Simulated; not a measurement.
Density-of-states calculation, with input and output: Al8In4N11

The run: density-of-states calculation of Al8In4N11 (23 atoms in the cell). Method and program: DFT PBE, scalar-relativistic, plane waves, PAW, no spin polarisation.

The structure was built on a prototype by a generator; it need not be a known phase. It belongs to a series of runs on one base structure; here: 1 of 12 N atoms taken out at random, relaxed.

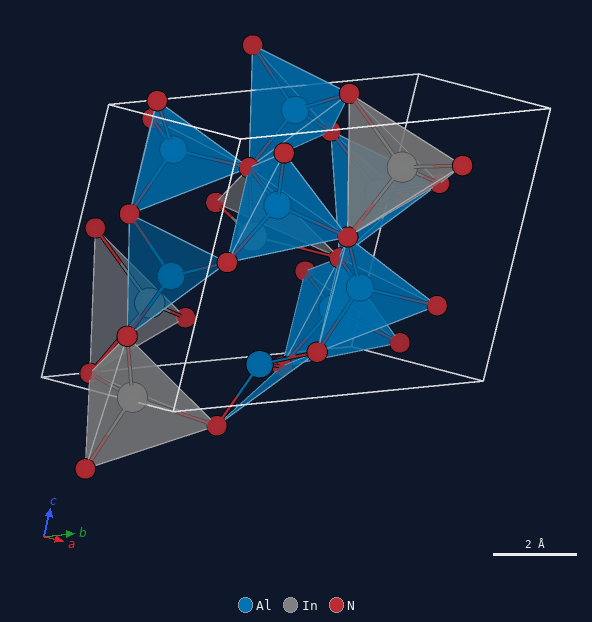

Fig. 1: The input geometry (polyhedral view of the cell of the calculation, seen at an oblique angle; polyhedra are completed across the faces of the cell).

Input file
```yaml
crystal:
  lattice:
    - [0.000884, 5.666205, -0.032372]
    - [4.927326, 2.863933, -5.260811]
    - [-4.925415, 2.862394, -5.259848]
  atoms:
    - { symbol: Al, position: [0.155109786, 0.1784367246, 0.8339639689] }
    - { symbol: Al, position: [0.6543996295, 0.676505901, 0.3357894629] }
    - { symbol: Al, position: [0.1553173775, 0.8345773656, 0.1777331609] }
    - { symbol: Al, position: [0.6541398154, 0.3363983215, 0.6760377305] }
    - { symbol: Al, position: [0.5877131721, 0.0733709408, 0.4372729378] }
    - { symbol: Al, position: [0.0805302406, 0.5834929293, 0.9249925101] }
    - { symbol: Al, position: [0.5879491381, 0.4379547264, 0.073040458] }
    - { symbol: Al, position: [0.0803470172, 0.9256385104, 0.5828748944] }
    - { symbol: In, position: [0.1977238864, 0.4888905932, 0.4880427821] }
    - { symbol: In, position: [0.6626495765, 0.009679463, 0.009114526] }
    - { symbol: In, position: [0.5688681194, 0.7579634752, 0.7573510164] }
    - { symbol: In, position: [0.0908265068, 0.255295292, 0.255187018] }
    - { symbol: "N", position: [0.8227622568, 0.509620994, 0.1387153752] }
    - { symbol: "N", position: [0.3194761136, 0.0097259936, 0.6381111338] }
    - { symbol: "N", position: [0.8220633515, 0.1392742364, 0.5092215446] }
    - { symbol: "N", position: [0.3197528974, 0.6387029209, 0.0090640028] }
    - { symbol: "N", position: [0.7731458932, 0.8911331802, 0.2602036866] }
    - { symbol: "N", position: [0.2752328798, 0.3879005954, 0.759857538] }
    - { symbol: "N", position: [0.7728240982, 0.2608081116, 0.8907958078] }
    - { symbol: "N", position: [0.2754622166, 0.7606374631, 0.3872305496] }
    - { symbol: "N", position: [0.9025121898, 0.8009800397, 0.800367046] }
    - { symbol: "N", position: [0.7532469176, 0.5486231967, 0.5481387796] }
    - { symbol: "N", position: [0.2487439537, 0.0417126517, 0.0410612843] }
basis:
  ecutwfc: 420
kpoints:
  mp_grid: { grid: [7, 5, 5] }
hamiltonian:
  xc: pbe
scf:
  occupations: { method: gaussian, width: 0.1 }
  n_extra_bands: 11
output:
  forces: true
  stress: true
  eigenvalues: true
  populations: true
  dos:
    method: { smearing: { sigma: 0.1, scheme: gaussian } }
    projected: true
    de: 0.02
  write_density: true
  write_potential: true
  elf: true
  volumetric_format: npy
```

Run on 4 threads of Arm Neoverse V2, 24 GiB of memory available, shared host.

Run as:
```bash
dft run input.yaml --threads 4 --pin off --max-ram 9216MiB --backend cpu --events-out ev --progress --plain --runs-dir out
```

What the program printed
```
scf.n_extra_bands = 11 over 66 filled bands (N_el = 131.0): the run solves 77 bands
Engine: dft, aarch64-unknown-linux-gnu
Pseudopotentials: kind: paw
Pseudopotential: Al, paw, valence charge 3, recommended cutoff 420 eV (normal), Al.paw
Pseudopotential: In, paw, valence charge 13, recommended cutoff 420 eV (normal), In.paw
Pseudopotential: N, paw, valence charge 5, recommended cutoff 420 eV (normal), N.paw
Functional definition: PBE
  parameter kappa = 0.804
  parameter beta = 0.06672455060314922
  exchange = pbe_x(kappa = kappa, mu = beta*pi^2/3)
  correlation = pbe_c(beta = beta)
Crystal: 23 atoms, lattice volume = 292.759 Å³
Basis set: ecut = 420 eV, 5711 PW (Γ), exchange–correlation on 80×108×108 points (8 copies of the dense FFT grid, shifted against one another)
Bands: 77, of which v1, the nominal top of the filled ones, is band 66 counted from 1 (65 counted from 0)
Symmetry: 1 space group operations
Space group: P1 (ITA 1), of the structure as read, at distance tolerance 6.6e-5 Å
k-points: 88 of 175 (time reversal used)
Non-local potential: Al, projectors of the file, l = 0: 2, l = 1: 2, l = 2: 1
Non-local potential: In, projectors of the file, l = 0: 2, l = 1: 2, l = 2: 2, l = 3: 2
Non-local potential: N, projectors of the file, l = 0: 2, l = 1: 2, l = 2: 1
PAW form: soft (Blöchl's): semilocal exchange-correlation on the pseudo side does not see the compensation charge
PAW one-centre angular grid: Al, 110 points (default); XC on 64 Gauss nodes
PAW one-centre angular grid: In, 590 points (default); XC on 64 Gauss nodes
PAW one-centre angular grid: N, 110 points (default); XC on 64 Gauss nodes
Initial density: superposition of atomic densities (neutral atoms: chi_scale 0, normalization atom), corrected by the library's trained network
Initial wavefunctions: pseudopotential atomic-orbital guess
Functional: x = pbe(κ = 0.804, μ = 0.2195149727645171), c = pbe(β = 0.06672455060314922)
SCF iter   1: F=—  HF=-30932.955500 eV  |F-HF|=—  |Δ(HF+E_count)|=         —  Δρ=4.31e-3  dr2=1.15e-1  ethr=1.77e-3  ⟨swp⟩=6.4  Hψ=27596  notcnv=0
preconditioner: auto → Kerker (q_TF=auto, 2.386 Å⁻¹)  [metal: Δε(μ)=0.003 eV  Ē_g=12.344 eV  σ=0.100 eV  W_gap=0.02  n_scr=58 (ndim 8)  ℏωp=24.8 eV  f_vac=0.000  D(μ)=7.38/eV (n_scr^D=48)]
SCF iter   2: F=—  HF=-30932.939390 eV  |F-HF|=—  |Δ(HF+E_count)|=   1.61e-2  Δρ=2.41e-3  dr2=4.36e-2  ethr=8.79e-5  ⟨swp⟩=1.6  Hψ=7884  notcnv=0
SCF iter   3: F=—  HF=-30932.930637 eV  |F-HF|=—  |Δ(HF+E_count)|=   8.75e-3  Δρ=1.01e-3  dr2=9.35e-3  ethr=3.33e-5  ⟨swp⟩=2.6  Hψ=10381  notcnv=0
SCF iter   4: F=—  HF=-30932.928553 eV  |F-HF|=—  |Δ(HF+E_count)|=   2.08e-3  Δρ=4.43e-4  dr2=1.11e-3  ethr=7.14e-6  ⟨swp⟩=2.1  Hψ=8985  notcnv=0
SCF iter   5: F=—  HF=-30932.928372 eV  |F-HF|=—  |Δ(HF+E_count)|=   1.81e-4  Δρ=2.15e-4  dr2=2.68e-4  ethr=8.50e-7  ⟨swp⟩=2.0  Hψ=10274  notcnv=0
SCF iter   6: F=—  HF=-30932.928332 eV  |F-HF|=—  |Δ(HF+E_count)|=   3.96e-5  Δρ=7.47e-5  dr2=3.38e-5  ethr=2.04e-7  ⟨swp⟩=2.0  Hψ=9244  notcnv=0
SCF iter   7: F=—  HF=-30932.928520 eV  |F-HF|=—  |Δ(HF+E_count)|=   1.88e-4  Δρ=3.14e-5  dr2=5.36e-6  ethr=2.58e-8  ⟨swp⟩=2.0  Hψ=9766  notcnv=0  defer=135
SCF iter   8: F=—  HF=-30932.928519 eV  |F-HF|=—  |Δ(HF+E_count)|=   9.92e-7  Δρ=1.03e-5  dr2=6.11e-7  ethr=4.09e-9  ⟨swp⟩=2.1  Hψ=9660  notcnv=0  defer=137
SCF iter   9: F=—  HF=-30932.928519 eV  |F-HF|=—  |Δ(HF+E_count)|=   2.51e-8  Δρ=7.56e-6  dr2=2.47e-7  ethr=4.66e-10  ⟨swp⟩=2.3  Hψ=11556  notcnv=0  defer=137
SCF iter  10: F=-30932.928519 eV  HF=-30932.928519 eV  |F-HF|=2.28e-8  |Δ(HF+E_count)|=   3.93e-8  Δρ=2.65e-6  dr2=3.89e-8  ethr=7.63e-11  ⟨swp⟩=15.0  Hψ=49010  notcnv=0
SCF 1 converged in 10 iterations: F = -30932.928519 eV  dr2 = 3.89e-8
  greatest PAW one-centre occupation: 0.984 electrons in one spin orbital (limit 2), on the In atom at site 10 (counted from 0), in its partial waves of l = 2
```

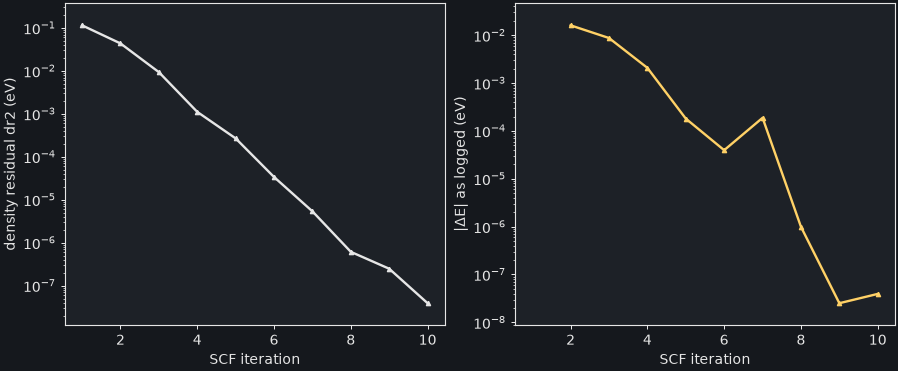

Fig. 2: Convergence of the self-consistent field: density residual dr2 and size of the energy change against the SCF iteration. The residual falls at every step.

```
SCF converged after 10 iterations
Free energy (F): -30932.928519 eV
Harris-Foulkes:  -30932.928519 eV  (|F-HF|=2.28e-8)
Internal energy: -30932.892357 eV  (E = F + TS)
E sigma→0 (E₀):  -30932.910438 eV
Entropy (-TS):   -0.036163 eV (-1.572 meV/atom)
Fermi energy:    10.161958 eV
--- Per-component energies (eV) ---
  E_band       = 43.577375
  E_kinetic    = 2621.116232
  E_local      = -7354.566262  (includes V_loc(G=0)·N_el)
  E_nonlocal   = 2054.123353
  E_hartree    = 2834.243686
  E_xc         = -1848.135614
  E_vxc        = -1480.177794  (∫ρ·V_xc dr)
  E_paw        = -21767.581378  (= ΣΔE_a)
  E_vpaw       = -1465.405240  (= ΣTr[D̂ρ^β])
  E_aug_tail   = 0.001137  (compensation charges beyond the density's cutoff)
  E_ewald      = -7472.093511
  E_smearing   = -0.036163  (= −TS)
  E_closure    = -0.000000  (closes the sum)
  Σ components = -30932.928519   (vs F -30932.928519, Δ=0.00e0)
--- Forces (eV/Å), atoms counted from 1 ---
  atom   1  Al     0.00767835     0.00479647     0.01256022
  atom   2  Al    -0.00818404     0.00044306     0.00390883
  atom   3  Al    -0.00717658     0.00325618     0.01246453
  atom   4  Al     0.00889473    -0.00085186     0.00589375
  atom   5  Al    -0.02100139    -0.02527415    -0.00086071
  atom   6  Al    -0.00432756     0.01749460     0.00350957
  atom   7  Al     0.02333233    -0.02487238     0.00257198
  atom   8  Al     0.00376276     0.01917012     0.00071200
  atom   9  In    -0.00032054     0.00408060    -0.01667707
  atom  10  In     0.00016803    -0.00909622    -0.00181105
  atom  11  In     0.00107951    -0.01388494    -0.00550304
  atom  12  In     0.00167113     0.00835257     0.02849983
  atom  13  N     -0.02046961    -0.01719280    -0.02229494
  atom  14  N      0.00592017     0.01685281    -0.00910408
  atom  15  N      0.02019357    -0.01379883    -0.02217070
  atom  16  N     -0.00888759     0.01766554    -0.00890856
  atom  17  N      0.00118009     0.00265603     0.00530960
  atom  18  N     -0.00402679     0.00061492     0.00505285
  atom  19  N     -0.00030799     0.00393641     0.00406032
  atom  20  N      0.00298213    -0.00011984     0.00829405
  atom  21  N     -0.00098977    -0.00797478    -0.00544486
  atom  22  N     -0.00072103     0.00364280     0.00033505
  atom  23  N     -0.00044970     0.01014392    -0.00041046
  max |Σ_I F_I| component: 4.02e-5 eV/Å
--- Stress (GPa, compression-positive) ---
        0.020145      -0.000785       0.003446
       -0.000786      -0.039812      -0.000944
        0.003446      -0.000947       0.014290
  P = ⅓ Tr σ = -0.0018 GPa (-0.018 kbar)
--- Band table (eV; the first three rows and the last of 88) ---
  k-point 0: bands = ["-6.9607", "-6.3910", "-6.2790", "-6.2367", "-6.1721", "-6.1356", "-5.8628", "-5.8076", "-5.7595", "-5.5784", "-5.4616", "-5.1959", "-5.1892", "-5.1366", "-5.1208", "-5.0726", "-5.0486", "-5.0009", "-4.9701", "-4.9547", "-4.9087", "-4.6952", "-4.6250", "-4.6033", "-4.5614", "-4.4374", "-4.1397", "-4.0741", "-4.0239", "-3.8809", "-3.5758", "2.1162", "2.3174", "2.4340", "2.5327", "3.2159", "3.4588", "3.5080", "3.5345", "3.6660", "3.8521", "4.1778", "4.2534", "4.4647", "5.1007", "5.2275", "5.5358", "5.6055", "5.6693", "5.8533", "5.8922", "5.9374", "6.0001", "6.0519", "6.2687", "6.4689", "6.5053", "6.7442", "6.7948", "6.8978", "7.0229", "7.1269", "7.3069", "7.3919", "7.5298", "10.3534", "10.7831", "11.1057", "11.7315", "12.0480", "12.2896", "12.6785", "12.9301", "13.2127", "13.3478", "13.7109", "14.0828"]
  k-point 1: bands = ["-6.9108", "-6.4216", "-6.3698", "-6.1973", "-6.1398", "-6.1114", "-5.8552", "-5.8056", "-5.7646", "-5.6077", "-5.5040", "-5.1951", "-5.1872", "-5.1352", "-5.1165", "-5.0862", "-5.0491", "-4.9998", "-4.9697", "-4.9568", "-4.9110", "-4.8147", "-4.6234", "-4.5679", "-4.4670", "-4.3829", "-4.1723", "-4.1085", "-3.9785", "-3.8505", "-3.5935", "2.1785", "2.3087", "2.5249", "2.6922", "3.1840", "3.2213", "3.3881", "3.4616", "3.7425", "3.8603", "4.0837", "4.3038", "4.6373", "5.1339", "5.3001", "5.3645", "5.5752", "5.6218", "5.7904", "5.8725", "5.9379", "6.0277", "6.1804", "6.2507", "6.3494", "6.5042", "6.6516", "6.7427", "6.8919", "7.0319", "7.1196", "7.3284", "7.4349", "7.6522", "10.2489", "10.7741", "11.2746", "11.5183", "12.1769", "12.4000", "12.8448", "13.2423", "13.3623", "13.4608", "13.8288", "14.0552"]
  k-point 2: bands = ["-6.7782", "-6.5810", "-6.3876", "-6.1906", "-6.1233", "-6.0338", "-5.8880", "-5.7772", "-5.7367", "-5.6746", "-5.5952", "-5.1936", "-5.1842", "-5.1359", "-5.1095", "-5.1012", "-5.0527", "-4.9998", "-4.9765", "-4.9540", "-4.9186", "-4.8667", "-4.5873", "-4.5204", "-4.4555", "-4.3152", "-4.2296", "-4.1514", "-3.8914", "-3.8032", "-3.6302", "2.2244", "2.5104", "2.7449", "2.8804", "2.9291", "3.0951", "3.2419", "3.3427", "3.5365", "3.7172", "4.2351", "4.5343", "4.7450", "5.0988", "5.2444", "5.4007", "5.5036", "5.5937", "5.7271", "5.7813", "5.9016", "5.9935", "6.0925", "6.2553", "6.3859", "6.5360", "6.6075", "6.7520", "6.8756", "6.9937", "7.0804", "7.2782", "7.3844", "7.9826", "10.0131", "10.6861", "11.3372", "11.7883", "12.3582", "12.6728", "12.8132", "13.5261", "13.6372", "13.8288", "14.0365", "14.3174"]
  k-point 87: bands = ["-6.5192", "-6.4323", "-6.3497", "-6.2411", "-6.0698", "-6.0541", "-5.9959", "-5.8738", "-5.7199", "-5.6321", "-5.4059", "-5.1934", "-5.1845", "-5.1449", "-5.1075", "-5.0892", "-5.0673", "-4.9883", "-4.9597", "-4.9539", "-4.9048", "-4.8342", "-4.7489", "-4.6806", "-4.6648", "-4.3897", "-4.2519", "-4.1609", "-4.0468", "-3.9512", "-3.6399", "2.1591", "2.7503", "2.8178", "2.9637", "2.9967", "3.2183", "3.2410", "3.4613", "3.7158", "3.9101", "4.2856", "4.4439", "4.6050", "4.7307", "5.0215", "5.2320", "5.5331", "5.6694", "5.7409", "5.8872", "6.1035", "6.2213", "6.2756", "6.4361", "6.5501", "6.7138", "6.7741", "6.8072", "6.9244", "6.9274", "6.9842", "7.1581", "7.3544", "7.6514", "10.2448", "10.8849", "11.7024", "11.7977", "12.3797", "12.9030", "12.9082", "13.1547", "13.2927", "13.6259", "13.8007", "14.0334"]
--- Löwdin populations: 23 sites ---
  site symbol       q [e]
     0     Al      1.9406
     1     Al      1.9460
     2     Al      1.9406
     3     Al      1.9461
     4     Al      2.0567
     5     Al      1.9467
     6     Al      2.0570
     7     Al      1.9469
     8     In     12.4071
     9     In     12.1096
    10     In     12.0884
    11     In     12.4153
    12      N      5.9665
    13      N      5.9715
    14      N      5.9666
    15      N      5.9714
    16      N      5.9686
    17      N      5.9707
    18      N      5.9684
    19      N      5.9707
    20      N      5.9253
    21      N      5.9114
    22      N      5.9335
  spilling = 0.005147 (of n_electrons = 131.000000)
```

File populations.tsv
```
# site	symbol	l	j	q
# orbitals = lowdin
# n_electrons = 131.000000
# spilling = 0.005147
0	Al	0_3S	-	0.577770
0	Al	1_3P	-	1.362847
1	Al	0_3S	-	0.582154
1	Al	1_3P	-	1.363879
2	Al	0_3S	-	0.577673
2	Al	1_3P	-	1.362955
3	Al	0_3S	-	0.582230
3	Al	1_3P	-	1.363866
4	Al	0_3S	-	0.621822
4	Al	1_3P	-	1.434899
5	Al	0_3S	-	0.582356
5	Al	1_3P	-	1.364346
6	Al	0_3S	-	0.622141
6	Al	1_3P	-	1.434852
7	Al	0_3S	-	0.582221
7	Al	1_3P	-	1.364685
8	In	0_5S	-	0.975884
8	In	1_5P	-	1.456747
8	In	2_4D	-	9.974501
9	In	0_5S	-	0.785766
9	In	1_5P	-	1.349268
9	In	2_4D	-	9.974609
10	In	0_5S	-	0.799950
10	In	1_5P	-	1.313651
10	In	2_4D	-	9.974777
11	In	0_5S	-	1.012754
11	In	1_5P	-	1.425373
11	In	2_4D	-	9.977203
12	N	0_2S	-	1.449439
12	N	1_2P	-	4.517090
13	N	0_2S	-	1.446558
13	N	1_2P	-	4.524894
14	N	0_2S	-	1.449504
14	N	1_2P	-	4.517060
15	N	0_2S	-	1.446503
15	N	1_2P	-	4.524933
16	N	0_2S	-	1.444608
16	N	1_2P	-	4.524002
17	N	0_2S	-	1.445229
17	N	1_2P	-	4.525472
18	N	0_2S	-	1.444556
18	N	1_2P	-	4.523889
19	N	0_2S	-	1.445407
19	N	1_2P	-	4.525302
20	N	0_2S	-	1.467481
20	N	1_2P	-	4.457803
21	N	0_2S	-	1.479088
21	N	1_2P	-	4.432267
22	N	0_2S	-	1.488817
22	N	1_2P	-	4.444672
```

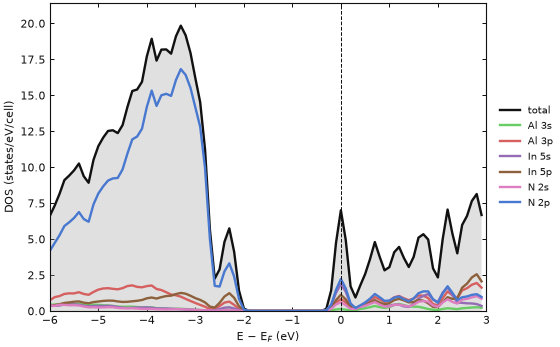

Fig. 3: Density of states (projected on Löwdin-orthogonalised atomic shells), with energies from the Fermi level. There are states at the Fermi level: a metal at this level of theory.

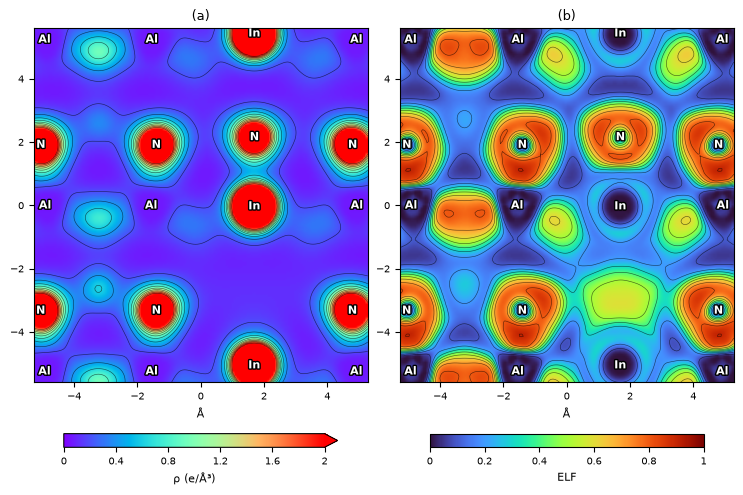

Fig. 4: (a) valence pseudo-density; (b) ELF on the (101̄) plane of the conventional cell. The section cuts through Al, In and N sites. In–N (2.19 Å): the density is about 0.55 e/Å³ at the midpoint; the ELF is about 0.25 at the midpoint (no shared pair; the contact is polar). Away from the nuclei the density in this plane falls to 0.06 e/Å³ at its lowest. The plotted fields are those of the smooth pseudo-waves, so they aren't physical inside the PAW spheres.

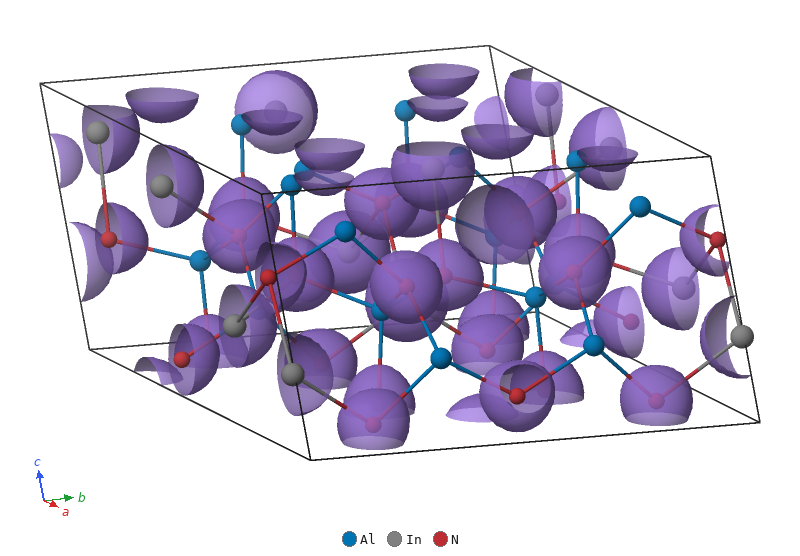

Fig. 5: Isosurface of the valence electron density at 1 e/Å³ (purple), seen slightly off an axis. Sticks mark near contacts. The outline is the cell set on symmetry axes. At this value the density breaks into separate islands; it holds about 55 % of the electrons treated as valence (semicore included). It is pinched off along the Al–N (1.86 Å), In–N (2.19 Å), Al–N (1.91 Å) and In–N (2.25 Å) contacts. On the grid the lowest density along these lines, outside the cores, is 0.6 e/Å³ (Al–N, 1.86 Å), 0.55 e/Å³ (In–N, 2.19 Å), 0.55 e/Å³ (Al–N, 1.91 Å) and 0.49 e/Å³ (In–N, 2.25 Å).

Results in brief

```json
{"quantity": "outcome", "value": "converged"}
{"quantity": "space group (tolerance 0.01 Å)", "value": "Cm (8)"}
{"quantity": "electrons treated", "value": "131"}
{"quantity": "free energy", "value": "−30932.9285 eV"}
{"quantity": "Fermi energy", "value": "10.162 eV"}
{"quantity": "gap on the k-point mesh", "value": "none (metallic)"}
{"quantity": "pressure", "value": "0.00 GPa"}
{"quantity": "largest force (length of the vector)", "value": "0.035 eV/Å"}
{"quantity": "wall time", "value": "88 s (CPU time 5.8 min)"}
{"quantity": "peak memory", "value": "1.6 GiB"}
```

The cell holds an odd number of electrons but the run has no spin polarisation.
